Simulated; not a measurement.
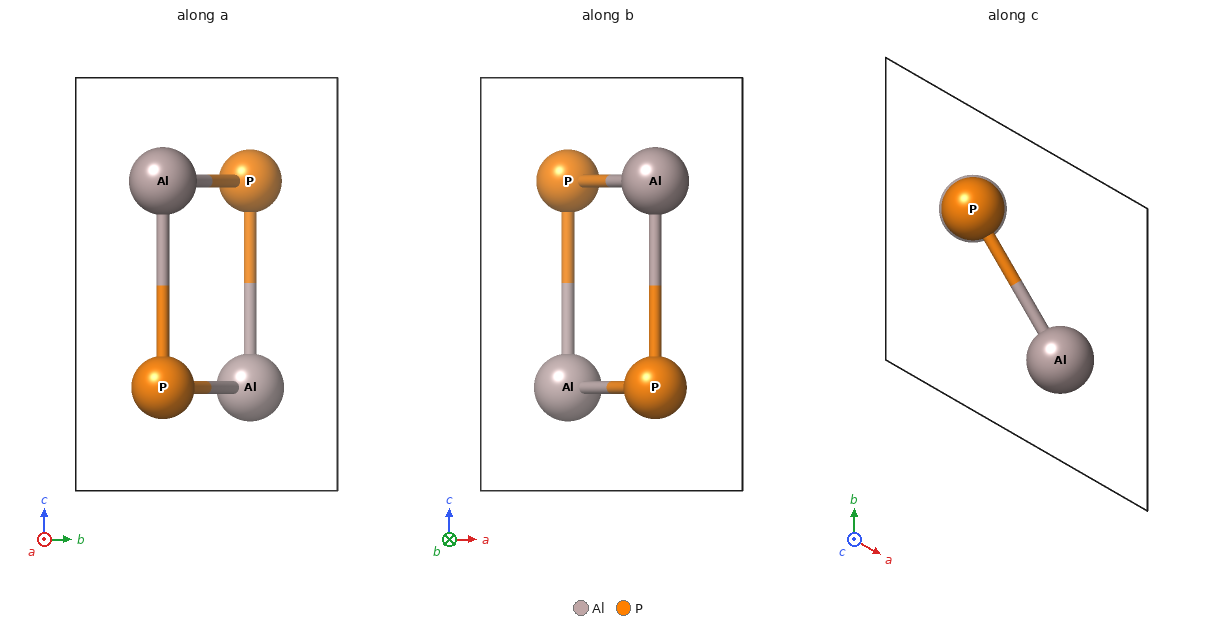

An orthographic ball-and-stick view of the structure, along the a axis, along the b axis and along the c axis. One conventional unit cell is framed, with atoms on its boundary repeated.

Lattice parameters: a = 4.048 Å, b = 4.048 Å, c = 5.526 Å, α = 90.00°, β = 90.00°, γ = 120.00°.

### Transcribe the picture into a table of Wyckoff sites.

Space group P6_3/mmc (No. 194).
| atom | site | x | y | z |
| --- | --- | --- | --- | --- |
| Al | 2c | 0.3333 | 0.6667 | 0.2500 |
| P | 2d | 0.6667 | 0.3333 | 0.2500 |

The structure comes from a structure type filled with these elements by a generator (whether the compound takes this form wasn't checked). It is drawn as it came out of a relaxation with the program, DFT, HSE06, plane waves, PAW.

Time and hardware: the HSE06 relaxation behind this (4 atoms in its input) took 4 min (wall time) on 2 threads (processor not recorded). The program was a development build.
